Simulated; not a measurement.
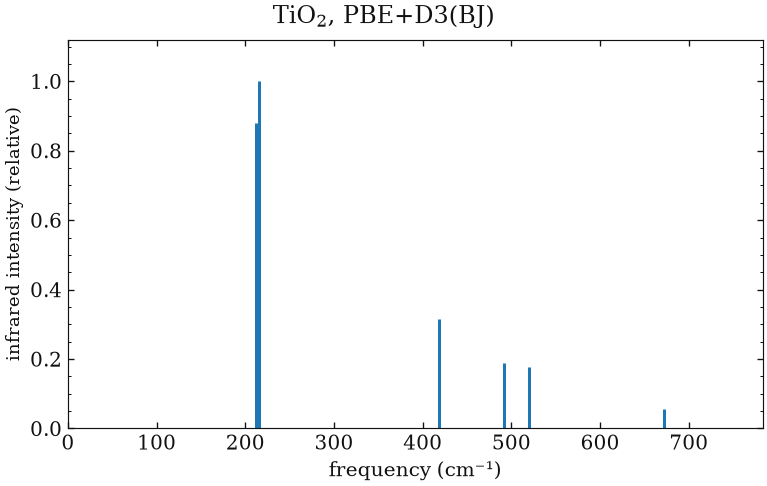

Figure. Infrared spectrum of the zone-centre phonons for TiO₂, space group C2/m (No. 12) (cell built by us, not taken from a database). The spectrum is scaled to its strongest line. These are zero-field (TO) frequencies; inactive modes don't show.

The strongest infrared line is at 215.9 cm⁻¹, followed by 212.6 (88 % of it), 418.6 (32 % of it) and 491.5 (19 % of it).

How it was computed, with an electronic-structure code: infrared-active and silent optical phonons at the zone centre of an insulator with atoms at rest in the given cell, intensity summed over the level, zero macroscopic field, imaginary frequencies are negative, field response on a mesh refined by the program; PAW. Level: PBE with D3(BJ), no spin polarisation.

- wave cutoff: 420 eV
- k mesh: 8×8×6
- occupations: fixed
- pressure: 0 GPa

Structure:
```
Ti O
1.0
     4.49734   -1.49413   -0.01279
     4.49734    1.49413   -0.01279
    -0.89709    0.00000    5.08134
Ti O
2 4
Direct
  0.27337 0.27337 0.26246
  0.72663 0.72663 0.73754
  0.64294 0.64294 0.38061
  0.13900 0.13900 0.88441
  0.35706 0.35706 0.61939
  0.86100 0.86100 0.11559
```

Input file:
```
crystal:
  lattice:
    - [4.4973398945, -1.4941260496, -0.0127869157]
    - [4.4973398945, 1.4941260496, -0.0127869157]
    - [-0.8970869525, 0.0, 5.0813390952]
  atoms:
    - { symbol: Ti, position: [0.2733651595, 0.2733651595, 0.2624554042] }
    - { symbol: Ti, position: [0.7266348405, 0.7266348405, 0.7375445958] }
    - { symbol: O, position: [0.6429369972, 0.6429369972, 0.3806057525] }
    - { symbol: O, position: [0.1389997435, 0.1389997435, 0.8844107264] }
    - { symbol: O, position: [0.3570630028, 0.3570630028, 0.6193942475] }
    - { symbol: O, position: [0.8610002565, 0.8610002565, 0.1155892736] }
basis:
  ecutwfc: 420
kpoints:
  mp_grid: { grid: [8, 8, 6] }
hamiltonian:
  xc: pbe
  dispersion: d3bj
scf:
  occupations: { method: fixed }
output:
  eigenvalues: true
phonons:
  method: dfpt
  dielectric: true
  rigid_motions: translations
  eigenvectors: true
```

Run as:
```bash
dft run input.yaml --threads 1 --pin off --max-ram 2560MiB --backend cpu --events-out ev --progress --plain --runs-dir out
```

Time and hardware: the PBE+D3(BJ) phonon run behind this took 11 min on one thread of Arm Neoverse V2, with a peak memory of 1.8 GiB. The host was shared, so the time is rough. The program was a development build.
